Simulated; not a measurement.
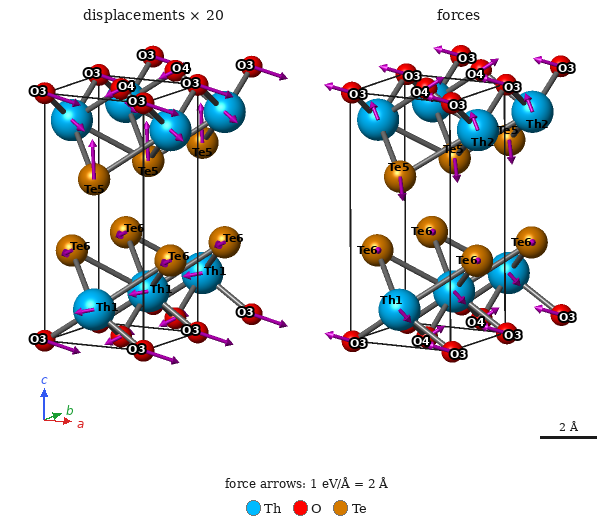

Left: solid ThTeO (built on the PbFCl type), with purple arrows for the displacements applied to it (without the part that the change of the cell carries along). Right: the displaced structure with the computed forces. Besides, the cell is strained by +1.1 % roughly along [3 1 −1], +0.4 % along [1 2 2], −1.1 % roughly along [1 −2 0] (volume +0.4 %). A ball-and-stick model of the cell of the calculation, repeated 1 × 2 × 1 with one cell outlined, seen from a free direction.

Level of theory: DFT PBE, scalar-relativistic, plane waves, PAW. (plane-wave cutoff 420 eV; k-point mesh 8 × 8 × 4; occupations gaussian; smearing width 0.05 eV; no spin polarisation)

**How do the forces relate to the distortion?**

Atoms are displaced by up to 0.07 Å (root mean square over those that move 0.05 Å) relative to the cell: O3 0.07 Å roughly along [3 3 −1], Te5 0.07 Å along +c, Th1 0.04 Å roughly along [−3 −2 0]. No relaxation follows. Near-neighbour distances before and after: O–Th 2.412 → 2.357 to 2.515 Å, Te–Th 3.293 → 3.218 to 3.328 Å. The space group (tolerance 0.01 Å) goes from P4/nmm (No. 129) to P1 (No. 1). It costs 10.9 meV per atom. The pressure goes from 0.0 to 0.5 GPa. The principal stresses (compression positive) are 1.8 GPa roughly along [2 −3 1], 0.5 GPa along [1 3 2], −0.8 GPa roughly along [3 1 −1]. The largest force is 0.55 eV/Å, on O3, roughly along [−3 −3 1]. The forces mostly point back along the displacements (cosine −0.90). The gap on the k-mesh goes from 0.72 to 0.68 eV.

Limits of the set-up: without a dispersion correction the spacing of layers or molecules that only dispersion holds together is unreliable.

Wall time of the runs with 6 atoms in the input: PBE single point, 20 s; PBE fixed-volume relaxation, 27 s. They ran on 4 threads of Arm Neoverse V2. Launch command: `dft run input.yaml --threads 4 --pin off --max-ram 8192MiB --backend cpu --events-out ev --progress --plain --runs-dir out`. This isn't a like-for-like benchmark. The hosts were shared, and the program was a development build.
